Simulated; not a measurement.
## CuO$_{2}$: one change and its effect

System: CuO$_{2}$ (Fm-3m, 6 atoms in the cell).
Method of run A: DFT PBEsol+U, scalar-relativistic, plane waves, PAW, Ueff = 1 eV on Cu d, spin-polarised.

The structure was built on a prototype by a generator; it need not be a known phase. Text and figures count atoms from 1; the logs count them from 0 in places.

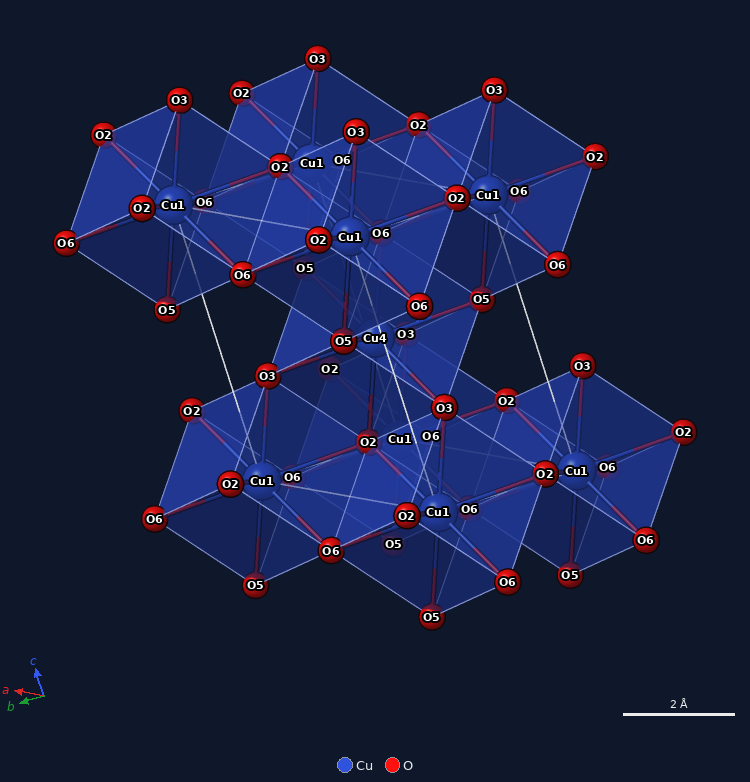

The input geometry (polyhedral view of the reduced cell, seen at an oblique angle; polyhedra are completed across the faces of the cell; atoms are numbered from 1 in the order of the input). An atom can appear more than once, as a periodic image.

Input, run A:
```yaml
crystal:
  lattice:
    - [0.0, 2.3844798727, 2.3844798727]
    - [2.3844798727, 0.0, 2.3844798727]
    - [4.7689597454, 4.7689597454, 0.0]
  atoms:
    - { symbol: Cu, position: [0.0, 1.0, 1.0], spin: 1.0 }
    - { symbol: O, position: [0.25, 0.25, 0.125] }
    - { symbol: O, position: [0.75, 0.75, 0.375] }
    - { symbol: Cu, position: [0.0, 1.0, 0.5], spin: -1.0 }
    - { symbol: O, position: [0.25, 0.25, 0.625] }
    - { symbol: O, position: [0.75, 0.75, 0.875] }
basis:
  ecutwfc: 420
kpoints:
  mp_grid: { grid: [16, 16, 8] }
hamiltonian:
  xc: pbesol
  hubbard: { sites: [{ species: Cu, l: d, u_eff: 1.0 }] }
scf:
  occupations: { method: gaussian, width: 0.05 }
output:
  forces: true
  stress: true
  eigenvalues: true
  populations: true
magnetization:
  spin_polarized: true
```

Command:
```bash
dft run input.yaml --threads 1 --pin off --max-ram 2560MiB --backend cpu --events-out ev --progress --plain --runs-dir out
```

Hardware: 1 thread of Intel Xeon (Sapphire Rapids), 32 GiB of memory available, shared host.

Output, shortened to warnings, some set-up lines, iterations and results (run A):
```
Basis set: ecut = 420 eV, 1075 PW (Γ), exchange–correlation on 48×48×96 points (8 copies of the dense FFT grid, shifted against one another)
Symmetry: 12 space group operations
k-points: 213 of 2048
Initial density: superposition of atomic densities (chi_scale 0.1, normalization cell, long waves kept (reshape's long-wave potential 0.00 eV rms))
[...]
SCF iter   1: F=—  HF=-15408.732712 eV  |F-HF|=—  |Δ(HF+E_count)|=         —  Δρ=9.22e-2 (↑9.22e-2 ↓9.22e-2)  dr2=5.88e0  dr2_m=2.53e0  M=0.000 μB ∫|m|=0.831 μB  β_m=0.30  …
SCF iter   2: F=—  HF=-15408.737984 eV  |F-HF|=—  |Δ(HF+E_count)|=   5.27e-3  Δρ=6.81e-2 (↑6.81e-2 ↓6.81e-2)  dr2=5.56e0  dr2_m=1.05e-1  M=0.000 μB ∫|m|=1.894 μB  β_m=0.30  …
SCF iter   3: F=—  HF=-15408.521582 eV  |F-HF|=—  |Δ(HF+E_count)|=   2.16e-1  Δρ=2.90e-2 (↑2.90e-2 ↓2.90e-2)  dr2=1.37e-1  dr2_m=2.92e-1  M=0.000 μB ∫|m|=1.655 μB  β_m=0.30  …
SCF iter   4: F=—  HF=-15409.006898 eV  |F-HF|=—  |Δ(HF+E_count)|=   4.85e-1  Δρ=3.29e-2 (↑3.29e-2 ↓3.29e-2)  dr2=1.52e0  dr2_m=7.45e-2  M=0.000 μB ∫|m|=2.040 μB  β_m=1.00  …
SCF iter   5: F=—  HF=-15408.963262 eV  |F-HF|=—  |Δ(HF+E_count)|=   4.36e-2  Δρ=1.17e-2 (↑1.17e-2 ↓1.17e-2)  dr2=5.00e-2  dr2_m=5.50e-2  M=0.000 μB ∫|m|=2.207 μB  β_m=0.30  …
[... 18 lines ...]
SCF iter   1: F=—  HF=-15409.053456 eV  |F-HF|=—  |Δ(HF+E_count)|=         —  Δρ=1.16e-6 (↑1.16e-6 ↓1.16e-6)  dr2=1.63e-9  dr2_m=1.44e-10  M=0.000 μB ∫|m|=2.833 μB  …
SCF iter   2: F=—  HF=-15409.053456 eV  |F-HF|=—  |Δ(HF+E_count)|=   1.41e-8  Δρ=1.16e-5 (↑1.16e-5 ↓1.16e-5)  dr2=1.77e-7  dr2_m=1.26e-8  M=0.000 μB ∫|m|=2.833 μB  β_m=0.30  …
SCF iter   3: F=—  HF=-15409.053456 eV  |F-HF|=—  |Δ(HF+E_count)|=   2.41e-9  Δρ=1.19e-5 (↑1.19e-5 ↓1.19e-5)  dr2=1.75e-7  dr2_m=1.09e-8  M=0.000 μB ∫|m|=2.833 μB  β_m=0.22  …
SCF iter   4: F=-15409.053456 eV  HF=-15409.053456 eV  |F-HF|=6.24e-10  |Δ(HF+E_count)|=   1.64e-8  Δρ=7.44e-7 (↑7.44e-7 ↓7.44e-7)  dr2=7.03e-10  dr2_m=1.47e-10  M=-0.000 μB …
SCF 2 converged in 4 iterations: F = -15409.053456 eV  dr2 = 7.03e-10
SCF converged after 22 iterations
Magnetization: 0.0000 μB (31.0000 up, 31.0000 down)
Absolute magnetization: 2.8312 μB (∫|ρ↑−ρ↓|, with the PAW one-centre terms)
Spin contamination: 1.2688 ħ² per cell (⟨S²⟩ above its minimum at these occupations)
Per-site moments (μB) at R_I (Å): [(0.50256016355166, 0.8518208096354895), (0.41331137347442926, 0.8518208096354898), (-0.4133113734744292, 0.8518208096354898), (-0.5025601635516601, 0.8518208096354898), (-0.4133113734744292, 0.8518208096354898), (0.41331137347442903, 0.8518208096354895)]
Free energy (F): -15409.053456 eV
Harris-Foulkes:  -15409.053456 eV  (|F-HF|=1.48e-9)
Internal energy: -15409.039638 eV  (E = F + TS)
E sigma→0 (E₀):  -15409.046547 eV
Entropy (-TS):   -0.013818 eV (-2.303 meV/atom)
Fermi energy:    10.320581 eV
--- Per-component energies (eV) ---
  E_band       = -928.923983
  E_kinetic    = 1276.858921
  E_local      = -10461.655269  (includes V_loc(G=0)·N_el)
  E_nonlocal   = 964.300902
  E_hartree    = 4450.734893
  E_xc         = -464.202827
  E_vxc        = -597.847973  (∫ρ·V_xc dr)
  E_hubbard    = 0.681035  (on-site DFT+U / exact-exchange correction)
  E_vhub       = -7.813559  (the Hubbard potential's part of the band-sum identity)
  E_paw        = -3840.897361  (= ΣΔE_a)
  E_vpaw       = -1004.243134  (= ΣTr[D̂ρ^β])
  E_aug_tail   = 0.009750  (compensation charges beyond the density's cutoff)
  E_ewald      = -7335.423239
  E_core_change = 0.553556  (= ΣΔE_core)
  E_smearing   = -0.013818  (= −TS)
  E_closure    = 0.000000  (closes the sum)
  Σ components = -15409.053456   (vs F -15409.053456, Δ=0.00e0)
--- Forces (eV/Å), atoms counted from 1 ---
  atom   1  Cu     0.00000000     0.00000000    -0.00000000
  atom   2  O      0.05426165     0.05426165    -0.05426165
  atom   3  O     -0.05426165    -0.05426165     0.05426165
  atom   4  Cu     0.00000000    -0.00000000     0.00000000
  atom   5  O      0.05426165     0.05426165    -0.05426165
  atom   6  O     -0.05426165    -0.05426165     0.05426165
  max |Σ_I F_I| component: 2.78e-17 eV/Å
--- Stress (GPa, compression-positive) ---
        0.471740      -1.267876       1.267876
       -1.267876       0.471740       1.267876
        1.267876       1.267876       0.471740
  P = ⅓ Tr σ = 0.4717 GPa (4.717 kbar)
Occupation matrices written to [file]
--- Löwdin populations: 6 sites ---
  site symbol       q [e]    m [muB]
     0     Cu     17.6867     0.4276
     1      O      6.5856     0.4751
     2      O      6.5856    -0.4751
     3     Cu     17.6867    -0.4276
     4      O      6.5856    -0.4751
     5      O      6.5856     0.4751
  spilling = 0.004582 (of n_electrons = 62.000000)
```

The input of run B differs as follows (lines with − go, lines with + come):
```diff
-  hubbard: { sites: [{ species: Cu, l: d, u_eff: 1.0 }] }
+  hubbard: { sites: [{ species: Cu, l: d, u_eff: 7.0 }] }
```

What does this change do to the results?

The total energies belong to different models, so their difference says nothing on which is more stable or more accurate. The pressure goes from 0.47 to 6.96 GPa. The largest force goes from 0.094 to 0.395 eV/Å.

Output, shortened to warnings, some set-up lines, iterations and results (run B):
```
Basis set: ecut = 420 eV, 1075 PW (Γ), exchange–correlation on 48×48×96 points (8 copies of the dense FFT grid, shifted against one another)
Symmetry: 12 space group operations
k-points: 213 of 2048
Initial density: superposition of atomic densities (chi_scale 0.1, normalization cell, long waves kept (reshape's long-wave potential 0.00 eV rms))
[...]
SCF iter   1: F=—  HF=-15406.895723 eV  |F-HF|=—  |Δ(HF+E_count)|=         —  Δρ=1.21e-1 (↑1.21e-1 ↓1.21e-1)  dr2=1.31e1  dr2_m=3.62e0  M=0.000 μB ∫|m|=0.447 μB  β_m=0.30  …
SCF iter   2: F=—  HF=-15404.681026 eV  |F-HF|=—  |Δ(HF+E_count)|=    2.21e0  Δρ=4.31e-2 (↑4.31e-2 ↓4.31e-2)  dr2=3.55e-1  dr2_m=7.01e-1  M=0.000 μB ∫|m|=1.216 μB  β_m=0.30  …
SCF iter   3: F=—  HF=-15404.746879 eV  |F-HF|=—  |Δ(HF+E_count)|=   6.59e-2  Δρ=3.16e-2 (↑3.16e-2 ↓3.16e-2)  dr2=2.22e-1  dr2_m=4.15e-1  M=0.000 μB ∫|m|=1.394 μB  β_m=0.30  …
SCF iter   4: F=—  HF=-15405.081052 eV  |F-HF|=—  |Δ(HF+E_count)|=   3.34e-1  Δρ=3.15e-2 (↑3.15e-2 ↓3.15e-2)  dr2=1.01e0  dr2_m=1.31e-1  M=0.000 μB ∫|m|=1.852 μB  β_m=1.00  …
SCF iter   5: F=—  HF=-15405.249698 eV  |F-HF|=—  |Δ(HF+E_count)|=   1.69e-1  Δρ=2.21e-2 (↑2.21e-2 ↓2.21e-2)  dr2=3.71e-1  dr2_m=1.34e-1  M=0.000 μB ∫|m|=2.093 μB  β_m=0.30  …
[... 18 lines ...]
SCF 1 converged in 23 iterations: F = -15405.439123 eV  dr2 = 1.36e-8
SCF iter   1: F=—  HF=-15405.439123 eV  |F-HF|=—  |Δ(HF+E_count)|=         —  Δρ=4.02e-6 (↑4.02e-6 ↓4.02e-6)  dr2=1.36e-8  dr2_m=5.13e-9  M=0.000 μB ∫|m|=3.467 μB  …
SCF iter   2: F=—  HF=-15405.439124 eV  |F-HF|=—  |Δ(HF+E_count)|=   1.11e-7  Δρ=2.47e-5 (↑2.47e-5 ↓2.47e-5)  dr2=8.60e-7  dr2_m=3.21e-8  M=0.000 μB ∫|m|=3.467 μB  β_m=0.30  …
SCF iter   3: F=-15405.439123 eV  HF=-15405.439123 eV  |F-HF|=1.28e-7  |Δ(HF+E_count)|=   8.78e-8  Δρ=9.31e-6 (↑9.31e-6 ↓9.31e-6)  dr2=8.78e-8  dr2_m=5.63e-9  M=0.000 μB …
SCF 2 converged in 3 iterations: F = -15405.439123 eV  dr2 = 8.78e-8
SCF converged after 23 iterations
Magnetization: 0.0000 μB (31.0000 up, 31.0000 down)
Absolute magnetization: 3.4998 μB (∫|ρ↑−ρ↓|, with the PAW one-centre terms)
Spin contamination: 1.6515 ħ² per cell (⟨S²⟩ above its minimum at these occupations)
Per-site moments (μB) at R_I (Å): [(0.38553966940679923, 0.8518208096354895), (0.6173852697460156, 0.8518208096354898), (-0.6173852697460158, 0.8518208096354898), (-0.38553966940679907, 0.8518208096354898), (-0.6173852697460158, 0.8518208096354898), (0.6173852697460157, 0.8518208096354895)]
Free energy (F): -15405.439123 eV
Harris-Foulkes:  -15405.439123 eV  (|F-HF|=1.30e-8)
Internal energy: -15405.429105 eV  (E = F + TS)
E sigma→0 (E₀):  -15405.434114 eV
Entropy (-TS):   -0.010019 eV (-1.670 meV/atom)
Fermi energy:    9.762881 eV
--- Per-component energies (eV) ---
  E_band       = -944.869428
  E_kinetic    = 1279.222740
  E_local      = -10517.076235  (includes V_loc(G=0)·N_el)
  E_nonlocal   = 985.447452
  E_hartree    = 4499.443663
  E_xc         = -462.747976
  E_vxc        = -595.944603  (∫ρ·V_xc dr)
  E_hubbard    = 3.652907  (on-site DFT+U / exact-exchange correction)
  E_vhub       = -58.306155  (the Hubbard potential's part of the band-sum identity)
  E_paw        = -3858.511671  (= ΣΔE_a)
  E_vpaw       = -1037.097721  (= ΣTr[D̂ρ^β])
  E_aug_tail   = 0.009698  (compensation charges beyond the density's cutoff)
  E_ewald      = -7335.423239
  E_core_change = 0.553556  (= ΣΔE_core)
  E_smearing   = -0.010019  (= −TS)
  E_closure    = -0.000000  (closes the sum)
  Σ components = -15405.439123   (vs F -15405.439123, Δ=0.00e0)
--- Forces (eV/Å), atoms counted from 1 ---
  atom   1  Cu     0.00000000    -0.00000000     0.00000000
  atom   2  O     -0.22797683    -0.22797683     0.22797683
  atom   3  O      0.22797683     0.22797683    -0.22797683
  atom   4  Cu     0.00000000    -0.00000000     0.00000000
  atom   5  O     -0.22797683    -0.22797683     0.22797683
  atom   6  O      0.22797683     0.22797683    -0.22797683
  max |Σ_I F_I| component: 8.33e-17 eV/Å
--- Stress (GPa, compression-positive) ---
        6.958111       2.421238      -2.421238
        2.421238       6.958111      -2.421238
       -2.421238      -2.421238       6.958111
  P = ⅓ Tr σ = 6.9581 GPa (69.581 kbar)
Occupation matrices written to [file]
--- Löwdin populations: 6 sites ---
  site symbol       q [e]    m [muB]
     0     Cu     17.8568     0.3260
     1      O      6.5148     0.7005
     2      O      6.5148    -0.7005
     3     Cu     17.8568    -0.3260
     4      O      6.5148    -0.7005
     5      O      6.5148     0.7005
  spilling = 0.003665 (of n_electrons = 62.000000)
```

The two runs side by side:

| quantity | run A | run B |
| --- | --- | --- |
| outcome | converged | converged |
| free energy per atom (eV) | −2568.1756 | −2567.5732 |
| energy per atom, smearing taken to zero (eV) | −2568.1744 | −2567.5724 |
| gap on the mesh (eV) | 0.00 | 0.00 |
| net moment of the cell (μB) | 0.00 | 0.00 |
| absolute moment of the cell (μB) | 2.83 | 3.50 |
| pressure (GPa) | 0.47 | 6.96 |
| largest force (eV/Å) | 0.094 | 0.395 |
| irreducible k-points | 213 | 213 |
| plane waves at Γ | 1075 | 1075 |
| wall time (shared host) | 66 s | 62 s |

For both runs: The electronic state found may not be the lowest one. Warnings: the search outside the symmetry group is no proof of a minimum. For run B: The cell is under a pressure of 7.0 GPa at this level, so it is not at its volume of zero pressure.
